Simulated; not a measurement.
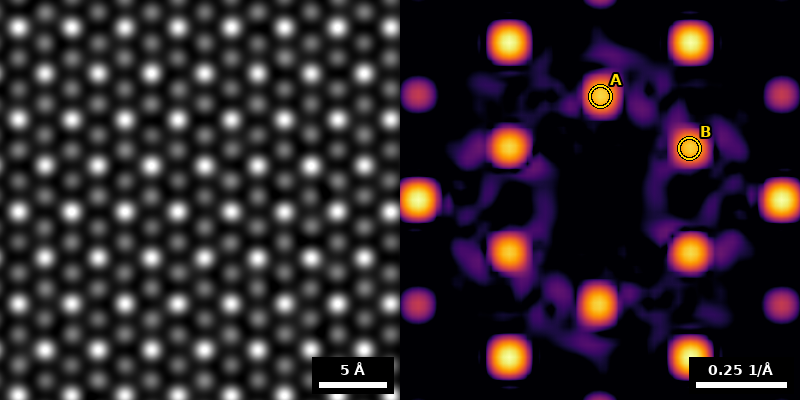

Z-contrast image of a crystal. Simulated incoherent Z contrast: every atom adds Z^1.8 spread by a probe of 1.25 Å full width; channelling and multiple scattering are left out. The probe carries 25 % of its weight in a tail 2.5 times as wide. The speckle of an amorphous layer was added.

The right panel is the modulus of the image's Fourier transform on a logarithmic scale.

Q: Which lattice spacings do the marked spots stand for, and what angle do A and B enclose?

A: 3.5 Å, B: 3.5 Å; A and B enclose about 60°.

The crystal is Te (P6_3/mmc, No. 194) along [001]; the spots are (-1 0 0) and (-1 1 0). Model: the geometry relaxed with DFT, LDA (PW92), plane waves (420 eV) with PAW, scalar-relativistic; the starting structure was generated, so it need not be a known form of this composition.

Timing: the run behind this (4 atoms in its input) took 34 s (wall time) on 2 threads of Arm Neoverse V2. The host was shared with other jobs. The program was a development build.
